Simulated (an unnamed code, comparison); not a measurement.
System: SrScCuS₃ (KZrCuS3 type, orthorhombic), space group Cmcm (No. 63).

Computed with the unnamed code: density functional and related methods for the ideal system with static nuclei, beside a published experiment.

```csv
setting,value
method,PBE
wave cutoff,420 eV
k mesh,8x8x4
```

The measurement: single-crystal XRD; bulk crystal.

Predict the comparison of calculated and measured values of the lattice constant. The cases: a; b; c.

The mean deviation, computed less measured, is 0.06 Å and the mean absolute deviation 0.06 Å; every computed value is too high. The largest miss is that of b: 12.96 computed against 12.85 Å measured. The values, computed (measured): a 3.84 (3.83); b 12.96 (12.85); c 9.78 (9.72).

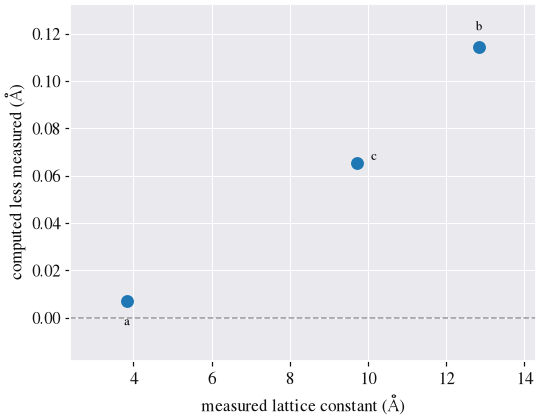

The deviations are plotted against the measured values.

Keep in mind: measured value quoted from an earlier experiment.

Time and hardware: 7 of the runs behind this (unnamed code; inputs of 12 atoms) took 15 s to 6.7 min of wall time each (median 4.2 min), on 4 threads of Arm Neoverse N1. The hosts were shared with other jobs. The unnamed code was a development build.
